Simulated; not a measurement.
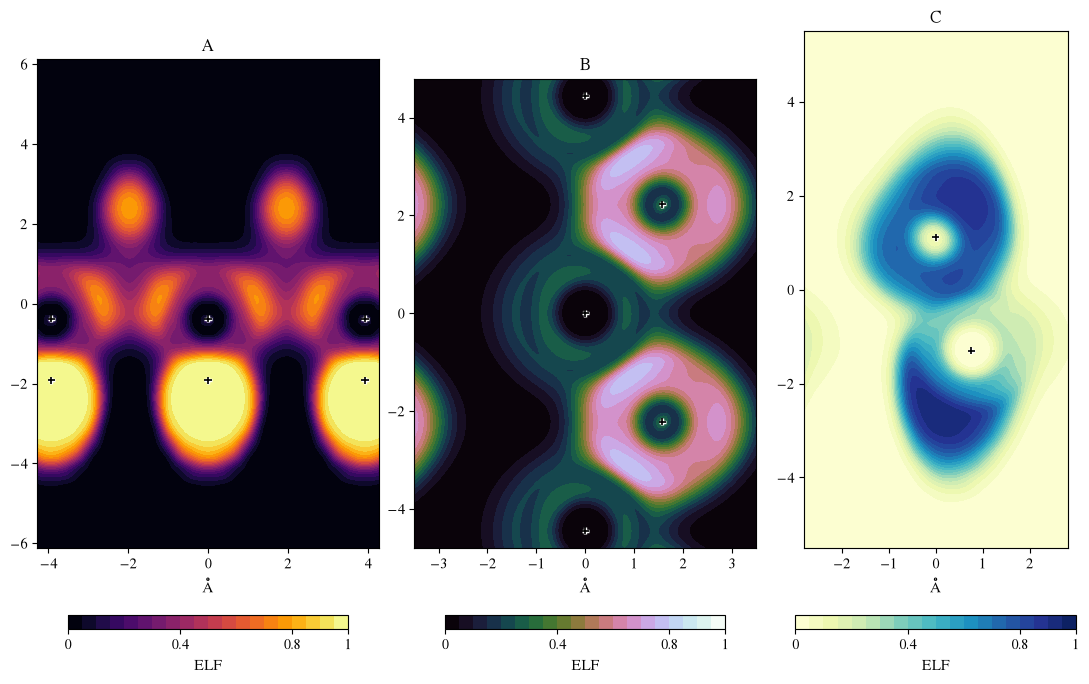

The ELF of 3 systems, each on a plane through atoms (crosses mark nuclei in the plane).

Method: DFT, HSE06, plane waves, PAW.

System 1: GeSe (slab), the (010) plane of the calculation cell, a cut from vacuum to vacuum. Started from the puckered monolayer (GeS type) prototype, which need not be the ambient phase; changed on purpose from its base cell (hydrostatic strain +4.0%).

System 2: GeH (slab), the (010) plane of the calculation cell, a cut from vacuum to vacuum. Started from the chair-type functionalised monolayer prototype, which need not be the ambient phase; changed on purpose from its base cell (hydrostatic strain -2.0%).

System 3: InAs, the (110) plane of the conventional cell. Space group F-43m; started from the zincblende prototype, which need not be the ambient phase; changed on purpose from its base cell (hydrostatic strain +3.0%); computed pressure about −4 GPa in this cell.

Q: Match each panel to its system.

A: Panel A is system 2, GeH: the plane holds Ge and H. Ge–H (1.53 Å): the ELF climbs to about 1 towards the hydrogen. Panel B is system 3, InAs: the plane holds In and As. In–As (2.72 Å): the ELF peaks at about 0.80 between the atoms; a shared electron pair. Panel C is system 1, GeSe: the plane holds Se and Ge. Ge–Se (2.52 Å): the ELF is about 0.75 at the midpoint.

Run times: 3 timed runs behind this (HSE06 single point; inputs of 2 to 4 atoms) needed 23 to 49 s of wall time each, on one NVIDIA H100 GPU, with 2 threads of AMD EPYC 7R13 (Zen 3). The hosts were shared, so the times are rough. The program was a development build.
